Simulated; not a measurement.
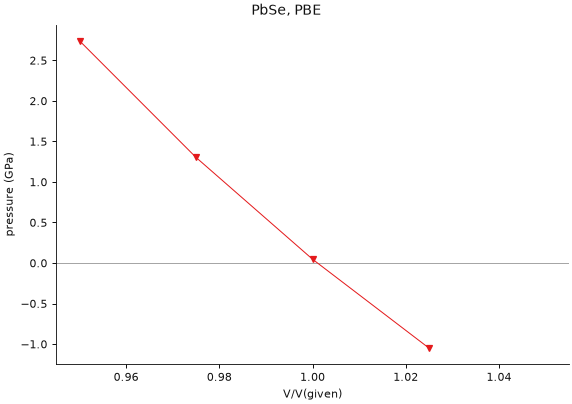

The plot gives the computed pressure against V/V(given) for PbSe, space group Fm-3m (No. 225) (cell built by us, not taken from a database).

Cell as given: a = 4.395 Å, b = 4.395 Å, c = 4.395 Å, α = 60.00°, β = 60.00°, γ = 60.00°; 2 atoms.

Method: periodic Kohn-Sham DFT of a crystal at fixed atoms, scaled to the stated factor times the given cell; pressure positive in compression. Level: PBE, no spin-orbit coupling.

method frozen-core PAW; relativity scalar; k mesh 10×10×10; occupations Fermi–Dirac; smearing width 0.03 eV; wave cutoff 420 eV; PAW set soft_2.

V(given) is 30.02 Å³/atom.

The point at V/V(given) 1.050 is left out of the plot. What does the calculation give there?

```
V/V(given)  pressure (GPa)
     1.050          -2.007
```

Limits of the calculation: no spin-orbit coupling on heavy atoms; small gap, it may come from the mesh.

Timing: 5 timed runs behind this (inputs of 2 atoms) took 4 to 11 s of wall time each (median 4.5 s), on one thread (processor not recorded). The program was a development build.
